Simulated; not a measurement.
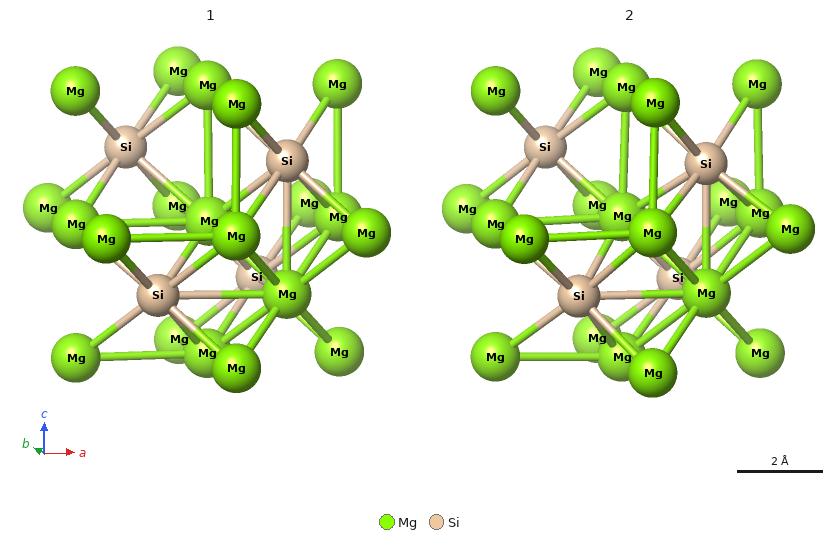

Two geometries of a defect cell of composition Mg65Si32 (cell charge +1), drawn at one scale. One is the start of a relaxation, the other its converged end. A ball-and-stick model of the atoms within 5.0 Å of the atom that moves most (axes of the cell of the calculation (origin shifted)), seen slightly off an axis.

Theory: DFT, PBEsol, PAW, plane waves. Settings: plane-wave cutoff 420 eV; k-point mesh 1 × 1 × 1; mesh shifted by (0.25, 0.25, 0.25); collinear spin; atoms relaxed in a fixed cell; force threshold 0.03 eV/Å; at most 80 steps.

Which of the two is the end point?

Answer. Structure 2 is the relaxed one. The energy falls by 1.020 eV per cell of the calculation in 3 geometry steps. Largest force component: 0.86 eV/Å at the start, 0.022 eV/Å at the end. The atom that moves furthest is a Mg atom (0.18 Å along [−3 2 2]). By element the largest moves are Mg 0.18 Å, Si 0.11 Å. The cell doesn't change. Some distances before and after: Mg–Mg 2.704 → 2.894 Å, Mg–Si 2.814 → 2.631 Å, Mg–Mg 2.723 → 2.891 Å, Mg–Mg 3.231 → 3.085 Å. The run took 5.3 s on 1 × NVIDIA GB200 with 8 threads of Arm Neoverse-V2, peak memory 2.2 GiB.

Limits of the set-up: the cell is charged, on a uniform background, and energies carry no finite-size correction.
